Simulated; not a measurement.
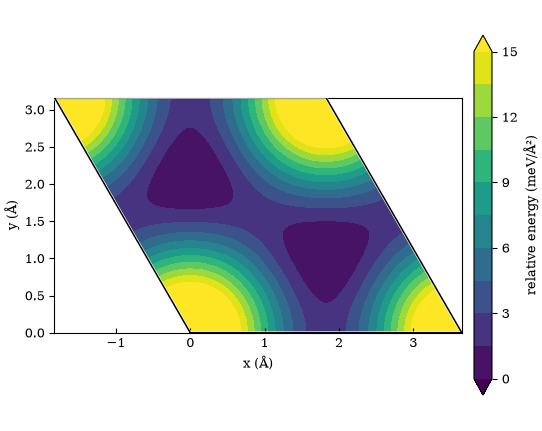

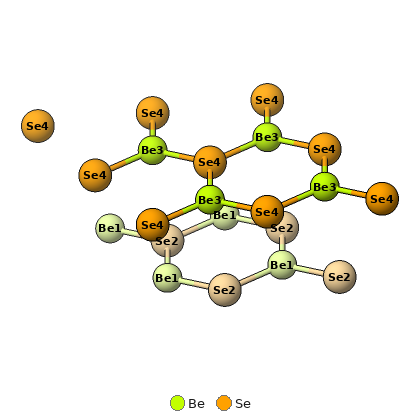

Energy landscape of a bilayer of two BeSe sheets of the honeycomb type (4 atoms in the cell). The upper layer of a bilayer is slid over the lower one; relaxed at each slide: nothing; the origin of the map has Be3 above Be1; the distance between the facing planes is held at 3.46 Å. Places are given modulo a cell vector. The map is drawn in real space over the plane of the slide. The scan uses a 6 × 6 grid; 7 points were computed and 29 follow by symmetry. All energies are given in meV/Å² relative to the lowest grid point. At a held distance the lowest stacking need not be the one that binds best once the distance relaxes. Theory: DFT PBE+D3(BJ), scalar-relativistic, plane waves, PAW. Settings: cutoff 420 eV, k-mesh 9×9×1, gaussian smearing 0.05 eV, no spin polarisation.

Drawn: filled contours, the outline of one cell of the plane, one colour for all values above the top of the scale. Between grid points the surface is interpolated. The second picture is the structure at the lowest point; the lower layer is drawn fainter.

Describe this landscape.

Answer. The lowest grid point is at (2/6, 4/6) of the cell vectors; the map holds 2 wells of about this depth. It is the only kind of minimum in the scanned range. The highest grid point, (0/6, 0/6) of the cell vectors, lies 21.5 meV/Å² above the lowest. On the interpolated surface the easiest way out of the lowest well to a well of about the same depth near (4/6, 2/6) of the cell vectors passes a barrier of about 2.1 meV/Å². Facing atoms of the upper layer at the lowest point: Be above Se, Se above a hollow; at the highest: Be above Be, Se above Se.

Grid values (meV/Å²):

```
second ↓, first →   0/6   1/6  2/6  3/6  4/6   5/6
              5/6  16.1   8.7  2.1  2.1  8.7  16.1
              4/6   6.5   2.1  0.0  2.1  6.5   8.7
              3/6   2.1   2.1  2.1  2.1  2.1   2.1
              2/6   6.5   8.7  6.5  2.1  0.0   2.1
              1/6  16.1  16.1  8.7  2.1  2.1   8.7
              0/6  21.5  16.1  6.5  2.1  6.5  16.1
```

Time for the 7 points that were run: 44 s on 1 thread of Intel(R) Xeon(R) 6975P-C (Granite Rapids), on a shared host.
